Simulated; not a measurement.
**Single-point calculation of SrCd**

The run: single-point calculation of SrCd (2 atoms in the cell). Method and program: DFT, r2SCAN, plane waves, PAW, no spin polarisation.

The structure was built on a prototype by a generator; it need not be a known phase.

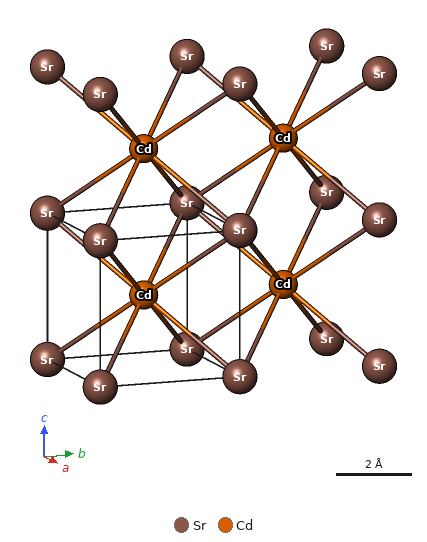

*The structure (ball-and-stick view of the cell of the calculation, repeated 1 × 2 × 2, seen slightly off an axis). An atom can appear more than once, as a periodic image.*

Near neighbours in the periodic cell (some may lie outside the picture): Sr has 8 Cd at 3.47 Å; Cd has 8 Sr at 3.47 Å.

### Key numbers

| quantity | value |
| --- | --- |
| outcome | converged |
| space group (tolerance 0.01 Å) | Pm-3m (221) |
| electrons treated | 30 |
| free energy | −11823.9754 eV |
| Fermi energy | 9.266 eV |
| pressure | 0.66 GPa |
| largest force (length of the vector) | under 0.001 eV/Å |
| hardware | 4 threads of Arm Neoverse V1, 24 GiB of memory available, shared host |
| wall time | 5.4 s (CPU time 14 s) |
| peak memory | 0.78 GiB |

### Remarks

Settings noted for this run: basis.ecutrho_ratio = 8, scf.mixing.preconditioner = "ldos".

### Input file
```yaml
crystal:
  lattice:
    - [4.0030019132, 0.0, 0.0]
    - [0.0, 4.0030019132, 0.0]
    - [0.0, 0.0, 4.0030019132]
  atoms:
    - { symbol: Sr, position: [0.0, 0.0, 0.0] }
    - { symbol: Cd, position: [0.5, 0.5, 0.5] }
basis:
  ecutwfc: 500
  ecutrho_ratio: 8
kpoints:
  mp_grid: { grid: [8, 8, 8] }
hamiltonian:
  xc: r2scan
scf:
  occupations: { method: gaussian, width: 0.05 }
  mixing: { preconditioner: ldos }
output:
  forces: true
  stress: true
```

Command:
```bash
dft run input.yaml --threads 4 --pin off --max-ram 9216MiB --backend cpu --events-out ev --progress --plain --runs-dir out
```

### The program's output
```
Engine: dft, aarch64-unknown-linux-gnu
Pseudopotentials: kind: paw
Pseudopotential: Sr, paw, valence charge 10, recommended cutoff 500 eV (meta_gga), Sr.paw
Pseudopotential: Cd, paw, valence charge 20, recommended cutoff 500 eV (meta_gga), Cd.paw
Functional definition: r2SCAN
  parameter k0 = 0.174
  parameter k1 = 0.065
  parameter a1 = 4.9479
  exchange = r2scan_x(k0 = k0, k1 = k1, a1 = a1)
  correlation = r2scan_c
Crystal: 2 atoms, lattice volume = 64.144 Å³
Basis set: ecut = 500 eV, 1647 PW (Γ), exchange–correlation on 180×180×180 points (64 copies of the dense FFT grid, shifted against one another)
Bands: 19, of which v1, the nominal top of the filled ones, is band 15 counted from 1 (14 counted from 0)
Symmetry: 48 space group operations
Space group: Pm-3m (ITA 221), of the structure as read, at distance tolerance 4.0e-5 Å
k-points: 35 of 512
Non-local potential: Sr, projectors of the file, l = 0: 3, l = 1: 2, l = 2: 2
Non-local potential: Cd, projectors of the file, l = 0: 3, l = 1: 2, l = 2: 2, l = 3: 1
PAW form: soft (Blöchl's): semilocal exchange-correlation on the pseudo side does not see the compensation charge
PAW frozen core: Sr, regenerated for the run's functional (the file was generated under x = pbe(κ = 0.804, μ = 0.2195149727645171), c = pbe(β = 0.06672455060314922))
PAW frozen core: Cd, regenerated for the run's functional (the file was generated under x = pbe(κ = 0.804, μ = 0.2195149727645171), c = pbe(β = 0.06672455060314922))
PAW one-centre angular grid: Sr, 302 points (default); XC on 160 Gauss nodes
PAW one-centre angular grid: Cd, 590 points (default); XC on 160 Gauss nodes
Initial density: superposition of atomic densities (neutral atoms: chi_scale 0, normalization atom), corrected by the library's trained network
Initial wavefunctions: pseudopotential atomic-orbital guess
Functional: x = r2scan, c = r2scan; τ floored in thin density (d = 2e-4 eV/Å³)
SCF iter   1: F=—  HF=-11823.920402 eV  |F-HF|=—  |Δ(HF+E_count)|=         —  Δρ=4.41e-3  dr2=1.44e-2  dr2_τ=7.41e-3  ethr=1.77e-3  ⟨swp⟩=7.4  Hψ=3695  notcnv=0
SCF iter   2: F=—  HF=-11823.973548 eV  |F-HF|=—  |Δ(HF+E_count)|=   5.31e-2  Δρ=2.88e-3  dr2=5.02e-3  dr2_τ=2.13e-4  ethr=4.79e-5  ⟨swp⟩=2.6  Hψ=1499  notcnv=0  defer=6
SCF iter   3: F=—  HF=-11823.975846 eV  |F-HF|=—  |Δ(HF+E_count)|=   2.30e-3  Δρ=2.36e-3  dr2=3.62e-3  dr2_τ=8.99e-5  ethr=1.67e-5  ⟨swp⟩=2.0  Hψ=1315  notcnv=0  defer=6
SCF iter   4: F=—  HF=-11823.975326 eV  |F-HF|=—  |Δ(HF+E_count)|=   5.20e-4  Δρ=4.56e-4  dr2=1.41e-4  dr2_τ=7.30e-6  ethr=1.21e-5  ⟨swp⟩=2.0  Hψ=952  notcnv=0  defer=6
SCF iter   5: F=—  HF=-11823.975436 eV  |F-HF|=—  |Δ(HF+E_count)|=   1.10e-4  Δρ=6.73e-5  dr2=3.27e-6  dr2_τ=3.42e-7  ethr=4.71e-7  ⟨swp⟩=2.0  Hψ=1128  notcnv=0  defer=6
SCF iter   6: F=—  HF=-11823.975428 eV  |F-HF|=—  |Δ(HF+E_count)|=   7.57e-6  Δρ=1.48e-5  dr2=1.33e-7  dr2_τ=7.11e-9  ethr=1.09e-8  ⟨swp⟩=2.1  Hψ=1002  notcnv=0  defer=6
SCF iter   7: F=-11823.975429 eV  HF=-11823.975429 eV  |F-HF|=8.35e-9  |Δ(HF+E_count)|=   4.27e-7  Δρ=2.76e-6  dr2=4.41e-9  dr2_τ=3.39e-10  ethr=3.33e-10  ⟨swp⟩=5.7  Hψ=2578  notcnv=0
SCF 1 converged in 7 iterations: F = -11823.975429 eV  dr2 = 4.41e-9
  greatest PAW one-centre occupation: 1.001 electrons in one spin orbital (limit 2), on the Cd atom at site 1 (counted from 0), in its partial waves of l = 0
SCF converged after 7 iterations
Free energy (F): -11823.975429 eV
Harris-Foulkes:  -11823.975429 eV  (|F-HF|=8.35e-9)
Internal energy: -11823.973683 eV  (E = F + TS)
E sigma→0 (E₀):  -11823.974556 eV
Entropy (-TS):   -0.001746 eV (-0.873 meV/atom)
Fermi energy:    9.266253 eV
--- Per-component energies (eV) ---
  E_band       = -613.732531
  E_kinetic    = 750.310813
  E_local      = -4453.070197  (includes V_loc(G=0)·N_el)
  E_nonlocal   = 233.128077
  E_hartree    = 1925.772969
  E_xc         = -331.706552
  E_vxc        = -424.312873  (∫ρ·V_xc dr)
  E_paw        = -6819.161338  (= ΣΔE_a)
  E_vpaw       = -598.823527  (= ΣTr[D̂ρ^β])
  E_aug_tail   = 0.000000  (compensation charges beyond the density's cutoff)
  E_vtau       = 27.490933  (kinetic-family band-sum trace: ∫τ·v_τ [+ j·A + Jᵃ·Aᵃ] dr)
  E_ewald      = -3128.536648
  E_core_change = -0.710807  (= ΣΔE_core)
  E_smearing   = -0.001746  (= −TS)
  E_closure    = -0.000000  (closes the sum)
  Σ components = -11823.975429   (vs F -11823.975429, Δ=0.00e0)
--- Forces (eV/Å), atoms counted from 1 ---
  atom   1  Sr    -0.00000000     0.00000000     0.00000000
  atom   2  Cd    -0.00000000    -0.00000000     0.00000000
  max |Σ_I F_I| component: 2.64e-29 eV/Å
--- Stress (GPa, compression-positive) ---
        0.656588      -0.000000       0.000000
       -0.000000       0.656588       0.000000
        0.000000       0.000000       0.656588
  P = ⅓ Tr σ = 0.6566 GPa (6.566 kbar)
```
